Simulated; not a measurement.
Zn3CdSe4

Input file:

```
crystal:
  lattice:
    - [-2.9248190857, 2.9248190857, 5.834110812]
    - [2.9248190857, -2.9248190857, 5.834110812]
    - [2.9248190857, 2.9248190857, -5.834110812]
  atoms:
    - { symbol: Zn, position: [0.0, 0.0, 0.0] }
    - { symbol: Zn, position: [0.25, 0.75, 0.5] }
    - { symbol: Zn, position: [0.75, 0.25, 0.5] }
    - { symbol: Cd, position: [0.5, 0.5, 0.0] }
    - { symbol: Se, position: [0.1061618264, 0.1061618264, 0.4735836428] }
    - { symbol: Se, position: [0.3674218165, 0.8938381736, 0.0] }
    - { symbol: Se, position: [0.6325781835, 0.6325781835, 0.5264163572] }
    - { symbol: Se, position: [0.8938381736, 0.3674218165, 0.0] }
basis:
  ecutwfc: 420
kpoints:
  mp_grid: { grid: [8, 8, 8] }
  band_path:
    path:
      - [[0.0, 0.0, 0.0], [0.0, 0.0, 0.5], [0.25, 0.25, 0.25], [0.0, 0.5, 0.0], [0.0, 0.0, 0.0], [0.5, 0.5, -0.5], [0.31283313, 0.68716687, -0.31283313]]
      - [[-0.31283313, 0.31283313, 0.31283313], [0.0, 0.0, 0.0]]
      - [[0.0, 0.0, 0.5], [-0.12566626, 0.12566626, 0.5]]
      - [[0.5, 0.5, -0.12566626], [0.5, 0.5, -0.5]]
    npoints: 14
hamiltonian:
  xc: pbe
scf:
  occupations: { method: gaussian, width: 0.02 }
  n_extra_bands: 20
output:
  forces: true
  stress: true
  eigenvalues: true
  populations: true
  dos: { projected: true, de: 0.02, nscf_kmesh: { grid: [12, 12, 12] } }
  bader: true
  write_density: true
  write_potential: true
  elf: true
  volumetric_format: npy
```

Command:

```sh
dft run input.yaml --threads 1 --pin off --max-ram 2560MiB --backend cpu --events-out ev --progress --plain --runs-dir out
```

Below, planes, directions and counts refer to the conventional cell (a = 5.85 Å, b = 5.85 Å, c = 11.67 Å, α = 90.00°, β = 90.00°, γ = 90.00°).

Space group I-42m; a structure generated by program, which may or may not match a known phase.

These are results of DFT PBE, scalar-relativistic, plane waves, PAW, not measurements.

What can the converged valence pseudo-density and electron localisation function tell about the bonding?

Zn–Se (2.48 Å): ρ is about 0.44 e/Å³ halfway; the ELF is about 0.60 at the midpoint.
Cd–Se (2.66 Å): the density is about 0.38 e/Å³ at the midpoint; the ELF is about 0.40 at the midpoint.
Bader's partition of the density gives Zn +0.75, Cd +0.71 and Se −0.74 e.

Metal or insulator at this level of theory?

It is gapped, with a Kohn–Sham gap of 0.93 eV on the k-point mesh (the band edges may lie off the mesh, which would make the gap smaller).

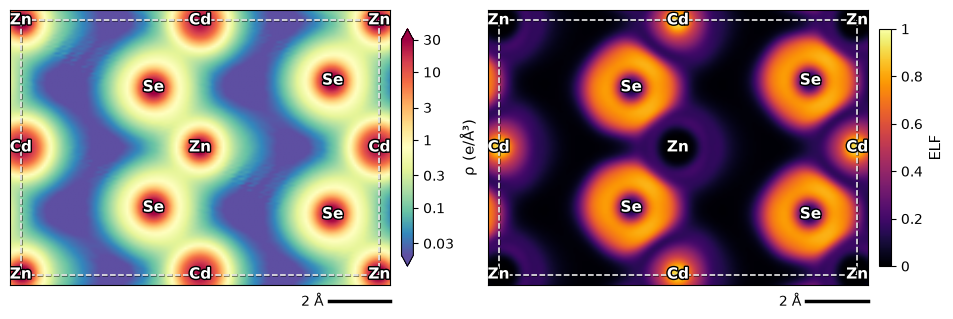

Computed valence pseudo-density and electron localisation function on the (11̄0) plane of the conventional cell, in this order. 

Time and hardware: the PBE single point behind this (8 atoms in its input) took 8.6 min of wall time on one thread of Arm Neoverse V2, with a peak memory of 1.6 GiB. The host was shared, so the time is rough. The program was a development build.
